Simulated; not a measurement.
# Bi chain started as a zigzag: one chain at several levels of theory, part 3 of 4

Aim: how far do the period, the moment and the conductance of the Bi chain started as a zigzag depend on the functional, the datasets and spin-orbit coupling, and at what cost?

DFT PBE, plane waves, PAW; relaxation of a chain's period (the session's first sound run).

So far, conductance of the lead as this run defines it (G₀): 1.00 in steps 3, 5 and 7.

## 8. Relaxing the period

This step: DFT LDA, plane waves, PAW; relaxation of a chain's period.

The relaxation is repeated under another functional. LDA has no gradient terms and tends to overbind, so it marks the short end of the likely bond lengths.

File input.yaml:

```yaml
crystal:
  lattice:
    - [9.0, 0.0, 0.0]
    - [0.0, 7.5, 0.0]
    - [0.0, 0.0, 4.9656972622]
  atoms:
    - { symbol: Bi, position: [0.426658109, 0.5, 0.0], spin: 0.5 }
    - { symbol: Bi, position: [0.573341891, 0.5, 0.5], spin: 0.5 }
magnetization:
  spin_polarized: true
kpoints:
  mp_grid: { grid: [1, 1, 17] }
scf:
  occupations: { method: fermi_dirac, width: 0.05 }
hamiltonian:
  xc: lda
relax:
  cell: { fix: [a, b, alpha, beta, gamma] }
  max_steps: 60
```

Launch:

```bash
$ dft run input.yaml --threads 4 --pin off --max-ram 8192MiB --backend cpu --events-out ev --progress --plain --runs-dir out
```

Numbers of over 12 decimals in the logs are rounded to 6 here.

Log:

```text
[...]
Crystal: 2 atoms, lattice volume = 335.185 Å³
Basis set: ecut = 420 eV, 6555 PW (Γ)
Bands: 20, of which v1, the nominal top of the filled ones, is band 15 counted from 1 (14 counted from 0)
Symmetry: 8 space group operations
[...]
k-points: 9 of 17
[...]
Starting moments: Σ|m| = 1 μB on 2 of 2 sites
[...]
0.000000       0.269148       0.000000
        0.000000       0.000000       0.004935
  P = ⅓ Tr σ = 0.0388 GPa (0.388 kbar)
--- Relaxed structure (8 steps of the walk, 7 accepted, 1 SCFs on fresh bases) ---
[...]
cell:  # Å, volume = 274.4907 Å³
    - [9.0, 0.0, 0.0]
    - [0.0, 7.5, 0.0]
    - [0.0, 0.0, 4.066529]
  atoms:
    - { symbol: Bi, position: [0.389648, 0.5, 0.0] }
    - { symbol: Bi, position: [0.610352, 0.5, 0.5] }
[key lines of the parts left out:]
SCF converged after 6 iterations
Magnetization: -0.0000 μB (15.0000 up, 15.0000 down)
Free energy (F): -24169.928280 eV
Fermi energy:    -0.965718 eV
```

Run time: 15 s. Hardware: 4 threads of Arm Neoverse V2, shared host; peak memory 0.58 GiB.

Relaxation path:

```csv
step,energy less that of the first step (eV),largest force component (eV/Å),pressure (GPa),volume (Å³)
1,0.0000,0.7584,0.22,335.18
2,-0.3398,0.3129,-0.66,326.67
3,-0.2808,1.7143,-1.58,313.90
4,-0.4715,0.2681,-0.88,318.55
5,-0.5848,0.3677,-0.84,310.17
6,-0.7324,0.1169,-0.52,297.77
7,-0.8397,0.0716,-0.08,281.01
8,-0.8501,0.0012,0.04,274.49
9*,-0.8489,0.0003,0.04,274.49
```

Relaxation steps marked * repeat the geometry before them on a plane-wave basis chosen anew for their cell, so energy and pressure can jump there. Relaxation step 3 was tried and not accepted.

The run keeps the 8 symmetry operations that it works with, so distortions that break them were not tested.

```csv
cell as run,before,after,change
c (Å),4.966,4.067,-18.1 %
```

The atoms that moved most (Å, along periodic axes as changes of fractional coordinates times the final cell, across vacuum about the mean position):

```csv
atom,dx,dy,dz,length
Bi1,-0.333,0.000,0.000,0.333
Bi2,0.333,0.000,0.000,0.333
```

Final coordinates:

```xyz
2
Lattice="9.0000 0.0000 0.0000 0.0000 7.5000 0.0000 0.0000 0.0000 4.0665" Properties=species:S:1:pos:R:3
Bi    3.5068    3.7500    0.0000
Bi    5.4932    3.7500    2.0333
```

The cell's length comes to 4.067 Å, -2.7 % against the first run, with no moment. That is -18 % against the start, more than a small adjustment.

The cell shrank by 18.1 % in its periodic edges. First to last step the energy falls by 0.849 eV, across changes of basis; the largest move, 0.33 Å, is that of Bi1 and 1 other atom alike.

## 9. The perfect wire, level LDA, k-mesh 1×1×20

This step: DFT LDA, plane waves, PAW; channels and complex bands of a perfect chain.

The channels are counted again under LDA, at the period that it gave.

File input.yaml:

```yaml
crystal:
  lattice:
    - [9.0, 0.0, 0.0]
    - [0.0, 7.5, 0.0]
    - [0.0, 0.0, 4.0665287533]
  atoms:
    - { symbol: Bi, position: [0.389647504, 0.5, 0.0] }
    - { symbol: Bi, position: [0.610352496, 0.5, 0.5] }
kpoints:
  mp_grid: { grid: [1, 1, 20] }
  band_path: { path: ["Γ", Z], npoints: 60 }
scf:
  occupations: { method: fermi_dirac, width: 0.05 }
hamiltonian:
  xc: lda
output:
  transmission:
    e_range: [-2, 2]
    de: 0.035
    kmesh: [1, 1]
    reduced_basis: true
    leads: [[0, 0]]
  dos: { projected: true, e_range: [-6, 4] }
```

Log:

```text
[...]
Crystal: 2 atoms, lattice volume = 274.491 Å³
Basis set: ecut = 420 eV, 5371 PW (Γ)
Bands: 19, of which v1, the nominal top of the filled ones, is band 15 counted from 1 (14 counted from 0)
Symmetry: 8 space group operations
[...]
k-points: 11 of 20
[...]
k-point 10: bands = [... 11 lower, -11.1836, -3.4388, -3.4388, -0.9646, -0.9646, 1.7367, 1.7367, 4.5796]
--- Transmission ---
  basis      : 595 plane waves across, 6 finite elements along
  points     : 1, standing for a mesh of 1 x 1
[...]
crystal 0  : Bi2, at the sites [0, 0], period 4.0665 Å: whole cells are its period
[...]
filled         : 0.1 meV over the level at which it is neutral
    channels       : 1.000000e0 a spin
[...]
[key lines of the parts left out:]
SCF converged after 6 iterations
Free energy (F): -24169.926148 eV
Fermi energy:    -0.964641 eV
```

Run time: 35 s. Hardware: 4 threads; peak memory 0.8 GiB.

Open channels of the lead, one spin against energy, zero at the Fermi level:

```csv
energy (eV),"open channels of the lead, one spin"
-2.0000,2
-1.7550,3
-1.5100,3
-1.2650,3
-0.9850,2
-0.7400,2
-0.4950,2
-0.2500,1
-0.0050,1
0.2400,1
0.4850,1
0.7650,1
1.0100,1
1.2550,0
```

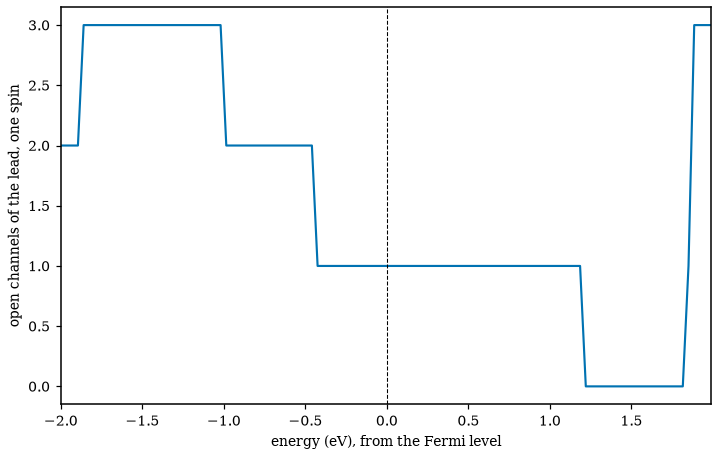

Open channels of the lead, one spin, plotted against energy.

At the computed energy nearest the Fermi level there are 1 channel a spin, and the thermal average gives 1.00 G₀.

## 10. The series together

Times are for 4 threads of Arm Neoverse V2, shared host. The series side by side:

```csv
no.,level,conductance of the lead as this run defines it (G₀),time,memory (GiB)
1,PBE,1.000,34 s,0.78
2,RPBE,1.000,35 s,0.8
3,PBEsol,1.000,35 s,0.81
4,LDA,1.000,35 s,0.8
```

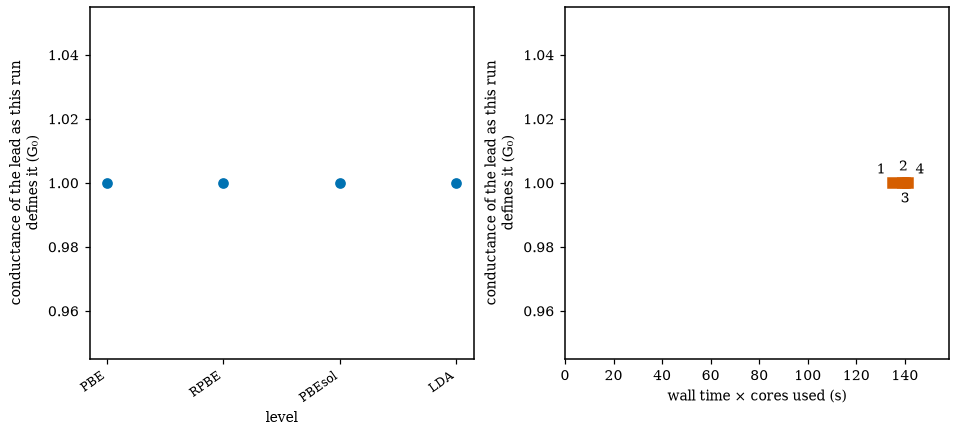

The series as plots; the last panel sets the first result against cost, with the runs numbered as in the table.

The runs together. The open channels of the lead by energy, zero at the Fermi level:

```csv
energy (eV),PBE,RPBE,PBEsol,LDA
-2.000,2,2,2,2
-1.510,3,3,3,3
-0.985,3,3,3,2
-0.495,1,1,1,2
-0.005,1,1,1,1
0.485,1,1,1,1
1.010,1,1,1,1
1.500,0,0,0,0
```

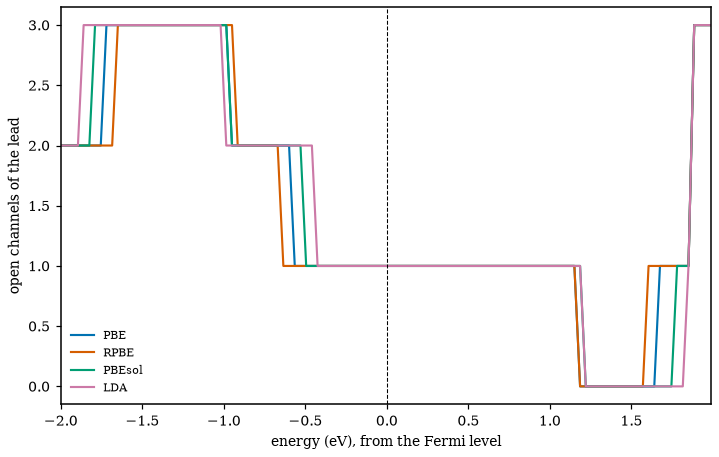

Open channels of the lead, plotted against energy.

## 11. Relaxation of atoms and period, cutoff 1800 eV

This step: DFT PBE, plane waves, PAW (JTH); relaxation of a chain's period.

The same functional on other atomic datasets tests how far the result hangs on the treatment of the cores. Against the first PBE run of this kind, the cutoff is 1800 eV against 420.

File input.yaml:

```yaml
crystal:
  lattice:
    - [9.0, 0.0, 0.0]
    - [0.0, 7.5, 0.0]
    - [0.0, 0.0, 4.9656972622]
  atoms:
    - { symbol: Bi, position: [0.426658109, 0.5, 0.0], spin: 0.5 }
    - { symbol: Bi, position: [0.573341891, 0.5, 0.5], spin: 0.5 }
magnetization:
  spin_polarized: true
kpoints:
  mp_grid: { grid: [1, 1, 17] }
scf:
  occupations: { method: fermi_dirac, width: 0.05 }
hamiltonian:
  xc: pbe
  pseudopotentials: { kind: paw, source: jth }
relax:
  cell: { fix: [a, b, alpha, beta, gamma] }
  max_steps: 60
```

Log:

```text
[...]
-0.000000       0.000000      -0.002580
  P = ⅓ Tr σ = 0.0458 GPa (0.458 kbar)
--- Relaxed structure (8 steps of the walk, 8 accepted, 1 SCFs on fresh bases) ---
[...]
cell:  # Å, volume = 281.9697 Å³
    - [9.0, 0.0, 0.0]
    - [0.0, 7.5, 0.0]
    - [0.0, 0.0, 4.177329]
  atoms:
    - { symbol: Bi, position: [0.388118, 0.500000, 0.0] }
    - { symbol: Bi, position: [0.611882, 0.500000, 0.5] }
[key lines of the parts left out:]
SCF converged after 5 iterations
Magnetization: 0.0000 μB (15.0000 up, 15.0000 down)
Free energy (F): -24662.225170 eV
Fermi energy:    -0.848690 eV
```

Wall time 2.8 min (4 threads); peak memory 3 GiB; 11 min of CPU time.

The cell's length comes to 4.177 Å, -0.0 % against the first run, with no moment. That is -16 % against the start, more than a small adjustment.

## 12. Relaxation of atoms and period

This step: DFT PBE, plane waves, PAW; relaxation of a chain's period.

No moment formed, so a run without spin should agree; this checks it and saves time.

input.yaml, the sections that differ from step 11:

```yaml
crystal:
  lattice:
    - [9.0, 0.0, 0.0]
    - [0.0, 7.5, 0.0]
    - [0.0, 0.0, 4.9656972622]
  atoms:
    - { symbol: Bi, position: [0.426658109, 0.5, 0.0] }
    - { symbol: Bi, position: [0.573341891, 0.5, 0.5] }
hamiltonian:
  xc: pbe
# kpoints, scf, relax: as in step 11
# magnetization: removed
```

Log:

```text
[...]
Crystal: 2 atoms, lattice volume = 335.185 Å³
Basis set: ecut = 420 eV, 6555 PW (Γ), exchange–correlation on 128×108×72 points (8 copies of the dense FFT grid, shifted against one another)
Bands: 19, of which v1, the nominal top of the filled ones, is band 15 counted from 1 (14 counted from 0)
Symmetry: 8 space group operations
[...]
k-points: 9 of 17
[...]
-0.140682       0.000000       0.000000
        0.000000       0.282478       0.000000
        0.000000       0.000000      -0.002445
  P = ⅓ Tr σ = 0.0465 GPa (0.465 kbar)
--- Relaxed structure (8 steps of the walk, 8 accepted, 1 SCFs on fresh bases) ---
[...]
cell:  # Å, volume = 282.0326 Å³
    - [9.0, 0.0, 0.0]
    - [0.0, 7.5, 0.0]
    - [0.0, 0.0, 4.178261]
  atoms:
    - { symbol: Bi, position: [0.388258, 0.5, 0.0] }
    - { symbol: Bi, position: [0.611742, 0.5, 0.5] }
[key lines of the parts left out:]
SCF converged after 6 iterations
Free energy (F): -24791.896851 eV
Fermi energy:    -0.795564 eV
```

Run time: 6.7 s. Hardware: 4 threads; peak memory 0.56 GiB.

The cell's length comes to 4.178 Å, -0.0 % against the first run, with spin left out. That is -16 % against the start, more than a small adjustment.

## 13. Side by side

Times are for 4 threads of Arm Neoverse V2, shared host. The runs compared:

```csv
no.,level,cell length along the wire (Å),time,memory (GiB)
1,PBE,4.178,18 s,0.61
2,RPBE,4.229,19 s,0.62
3,PBEsol,4.108,19 s,0.62
4,LDA,4.067,15 s,0.58
5,"PBE, JTH files",4.177,2.8 min,3.0
6,"PBE, no spin",4.178,6.7 s,0.56
```

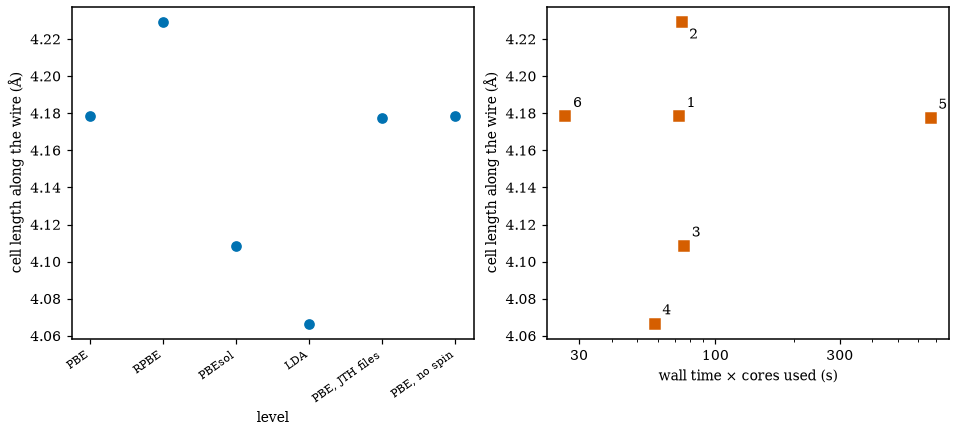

The series as plots; the last panel sets the first result against cost, with the runs numbered as in the table.

## 14. Two-component spinors

This step: DFT PBE, plane waves, fully relativistic PAW; channels of a perfect chain with spin-orbit coupling.

Spin-orbit coupling mixes the spins and splits bands that cross or touch without it, so it can open or close channels. Fully relativistic datasets take the place of the scalar ones. The window is narrow, since spinor matrices are twice as large.

File input.yaml:

```yaml
crystal:
  lattice:
    - [9.0, 0.0, 0.0]
    - [0.0, 7.5, 0.0]
    - [0.0, 0.0, 4.1782704724]
  atoms:
    - { symbol: Bi, position: [0.388258275, 0.5, 0.0] }
    - { symbol: Bi, position: [0.611741725, 0.5, 0.5] }
kpoints:
  mp_grid: { grid: [1, 1, 20] }
  band_path: { path: ["Γ", Z], npoints: 60 }
scf:
  occupations: { method: fermi_dirac, width: 0.05 }
hamiltonian:
  xc: pbe
  pseudopotentials: { kind: paw_fr }
output:
  transmission:
    e_range: [-0.42, 0.42]
    de: 0.035
    kmesh: [1, 1]
    reduced_basis: false
    leads: [[0, 0]]
magnetization:
  noncollinear: true
  spin_orbit: true
```

Log:

```text
[...]
non-collinear run that drives no moment, with spin-orbit: no starting moment large enough to seed its density (crystal.atoms[].spin), no starting occupations that ask for one, no magnetisation constraint and no magnetic field, so the semilocal B_xc is pinned to zero
Crystal: 2 atoms, lattice volume = 282.033 Å³
Basis set: ecut = 420 eV, 5499 PW (Γ)
Bands: 38, of which v1, the nominal top of the filled ones, is band 30 counted from 1 (29 counted from 0)
Symmetry: 8 space group operations + 8 with time reversal
[...]
k-points: 11 of 20
Projection manifold: j_resolved (fully-relativistic pseudo-atomic orbitals)
[...]
SCF iter   1: F=—  HF=-24876.020957 eV  |F-HF|=—  |Δ(HF+E_count)|=         —  Δρ=7.93e-3  dr2=3.99e-1  dr2_m=0.00e0 (ungated)  ethr=1.33e-3  |M|=0.00e0 ∫|m|=0.00e0 μB  |m|>n=0.0e0 m-floor=0.0e0 τ_xc=0.0e0  β_m=1.00  ⟨swp⟩=1.2  Hψ=1566  notcnv=0
[...]
spin=Noncollinear: LDOS preconditioning applied to the charge; magnetization (m_x, m_y, m_z) channels mix plain (no charge-response kernel on spin).
SCF iter   2: F=—  HF=-24875.896224 eV  |F-HF|=—  |Δ(HF+E_count)|=   1.25e-1  Δρ=2.90e-3  dr2=3.39e-2  dr2_m=0.00e0 (ungated)  ethr=1.33e-3  |M|=0.00e0 ∫|m|=0.00e0 μB  |m|>n=0.0e0 m-floor=0.0e0 τ_xc=0.0e0  β_m=0.93  ⟨swp⟩=4.0  Hψ=372  notcnv=0
[...]
SCF iter   7: F=-24875.894785 eV  HF=-24875.894785 eV  |F-HF|=5.03e-8  |Δ(HF+E_count)|=   3.53e-7  Δρ=3.63e-6  dr2=2.15e-8  dr2_m=0.00e0 (ungated)  ethr=3.33e-10  |M|=0.00e0 ∫|m|=0.00e0 μB  |m|>n=0.0e0 m-floor=0.0e0 τ_xc=0.0e0  ⟨swp⟩=5.8  Hψ=888  notcnv=0
SCF 1 converged in 7 iterations: F = -24875.894785 eV  dr2 = 2.15e-8
[...]
transmission: 8 of 8 steps passed
SCF converged after 7 iterations
Magnetization: |M| = 0.0000 μB,  M = (+0.0000, +0.0000, +0.0000) μB
Absolute magnetization: 0.0000 μB (∫|m|)
  site 0: m = (+0.0000, +0.0000, +0.0000) μB, |m| = 0.0000 μB  (R = 1.20 Å)
  site 1: m = (+0.0000, +0.0000, +0.0000) μB, |m| = 0.0000 μB  (R = 1.20 Å)
Free energy (F): -24875.894785 eV
[...]
Internal energy: -24875.886101 eV  (E = F + TS)
E sigma→0 (E₀):  -24875.890443 eV
Entropy (-TS):   -0.008685 eV (-4.342 meV/atom)
Fermi energy:    -0.709493 eV
[...]
--- Band table (eV; the first three rows and the last of 11) ---
  k-point 0: bands = [... 26 lower, -2.6867, -2.6867, -0.8670, -0.8670, 0.6960, 0.6960, 0.7964, 0.7964, ... 4 higher]
  k-point 1: bands = [... 26 lower, -2.6574, -2.6574, -0.9972, -0.9972, 0.6102, 0.6102, 1.0666, 1.0666, ... 4 higher]
  k-point 2: bands = [... 26 lower, -2.6144, -2.6144, -1.2495, -1.2495, 0.5723, 0.5723, 1.4583, 1.4583, ... 4 higher]
  k-point 10: bands = [... 26 lower, -3.4400, -3.4400, -0.7141, -0.7141, -0.7141, -0.7141, 1.9262, 1.9262, ... 4 higher]
--- Transmission ---
  basis      : 595 plane waves across, 8 finite elements along
  points     : 1, standing for a mesh of 1 x 1
[...]
crystal 0  : Bi2, at the sites [0, 0], period 4.1783 Å: whole cells are its period
[...]
filled         : 4.4 meV over the level at which it is neutral
    channels       : 2.000000e0 of both spins
[...]
```

It took 11 min on 4 threads; peak memory 6.4 GiB; 38 min of CPU time.

This step gave:

```
energy at zero smearing                                    : -24875.8904 eV
conductance of the lead as this run defines it             : 1.002 G₀
channels at the energy nearest the Fermi level, both spins : 2
```

The open channels of the lead, both spins by energy, zero at the Fermi level:

```csv
energy (eV),"open channels of the lead, both spins"
-0.420,4
-0.315,4
-0.245,4
-0.140,2
-0.035,2
0.000,2
0.035,2
0.140,2
0.245,2
0.315,2
0.420,2
```

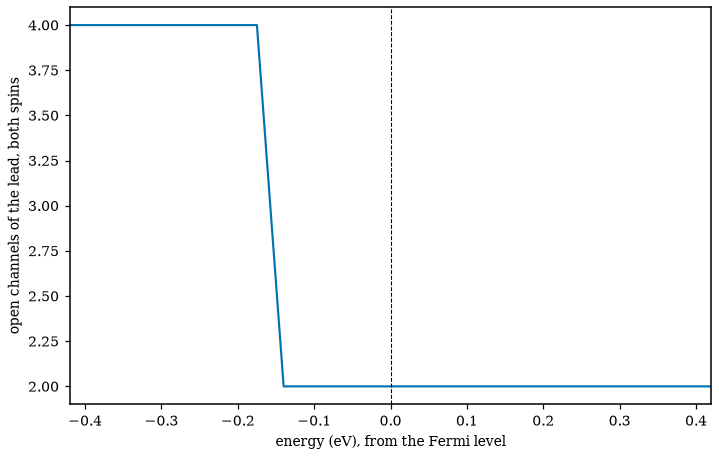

Open channels of the lead, both spins, plotted against energy.

The slowest values at each energy, most degenerate partners merged, listed up to 1.5 1/Å. The Im kz of the slowest decaying states by energy, zero at the Fermi level:

```csv
energy (eV),decay 1 (Å⁻¹),decay 2 (Å⁻¹),decay 3 (Å⁻¹),decay 4 (Å⁻¹)
-0.420,0.347,0.834,0.978,1.12
-0.315,0.347,0.816,0.964,1.11
-0.210,0.347,0.797,0.949,1.10
-0.105,0.0435,0.345,0.778,0.934
0.000,0.0714,0.343,0.758,0.919
0.105,0.0877,0.340,0.737,0.904
0.210,0.0986,0.337,0.714,0.888
0.315,0.106,0.332,0.691,0.872
0.420,0.112,0.328,0.665,0.856
```

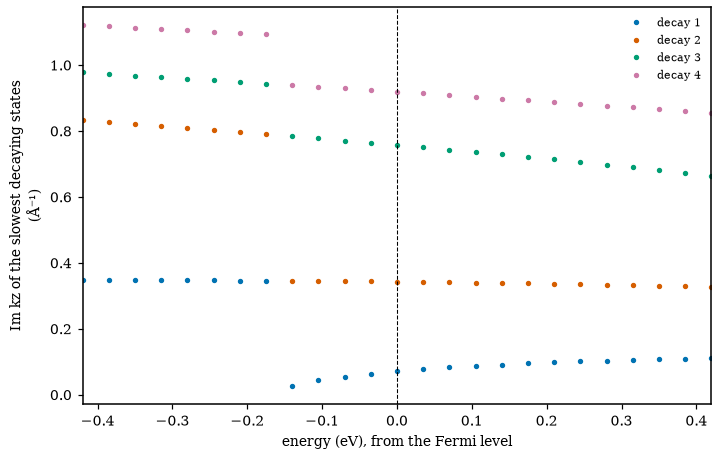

Im kz of the slowest decaying states, plotted against energy.

[end of part 3 of 4]

[Logs are printed without paths, hosts, clocks, repeated set-up lines and the standing remarks that a program may print on its own settings, such as how far it seeks lower states.]

[Hosts, paths, dates, database ids (printed as entryN), source tags and the programs' standing remarks are cut or masked in the printed files.]
